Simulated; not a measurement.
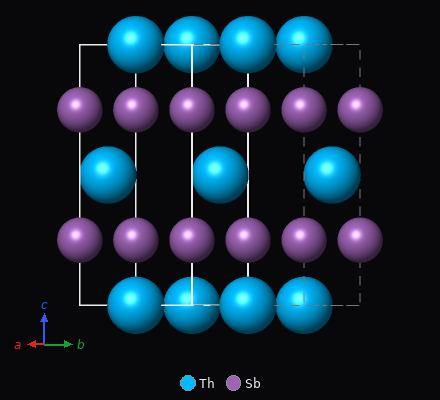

The structure, seen along [210]; the drawing may span several cells.

Given this structure, the end point of a relaxation at fixed volume with DFT PBEsol, scalar-relativistic, plane waves, PAW; the starting structure was generated, so it need not be a known form of this composition, written in its standard cell:

```
CELL_PARAMETERS angstrom
4.23399 0.00000 0.00000
0.00000 4.23399 0.00000
0.00000 0.00000 8.80427
ATOMIC_POSITIONS crystal
Th 0.00000 0.50000 0.00000
Th 0.50000 0.00000 0.50000
Sb 0.00000 0.00000 0.25000
Sb 0.00000 0.00000 0.75000
```

Q: Predict the [210] zone-axis pattern (200 kV, kinematic, B = 0.5 Å²).

A: The spots form a rectangular net whose two shortest vectors correspond to d = 8.80 Å and 1.89 Å, 90.0° apart. They are 0 0 1 (itself extinct) and 1 -2 0. The pattern has symmetry 2mm. A screw axis and a glide plane both extinguish reflections such as 0 0 1, 0 0 3, 0 0 5; reflections such as 2 -4 -1, 2 -4 1, 2 -4 -3 are allowed by the space group but vanish because the atoms sit on special positions.

Strongest reflections with d > 0.80 Å, one of each family (|F|² from tabulated Gaussian fits of the electron scattering factors, times a small damping for the curvature of the Ewald sphere):

| hkl | d (Å) | I (strongest = 100) |
| --- | --- | --- |
| 0 0 4 | 2.201 | 100 |
| 1 -2 1 | 1.851 | 25 |
| 0 0 8 | 1.101 | 20 |
| 1 -2 3 | 1.591 | 18 |
| 0 0 2 | 4.402 | 15 |
| 2 -4 0 | 0.947 | 12 |

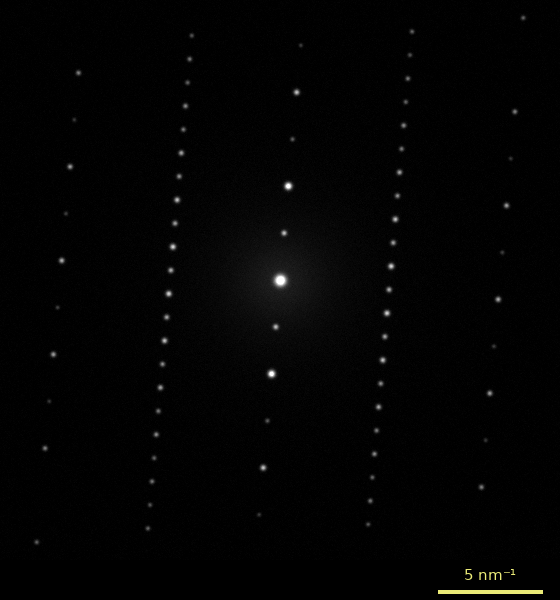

Calculated pattern, seen from the source side with [210] pointing towards the source.

Time and hardware: a run of the PBEsol fixed-volume relaxation behind this (4 atoms in its input) took 33 s of wall time on 4 threads of Arm Neoverse N1, with a peak memory of 0.61 GiB. Command: `dft run input.yaml --threads 4 --pin off --max-ram 4096MiB --backend cpu --events-out ev --progress --plain --runs-dir out`. The host was shared, and the program was a development build.
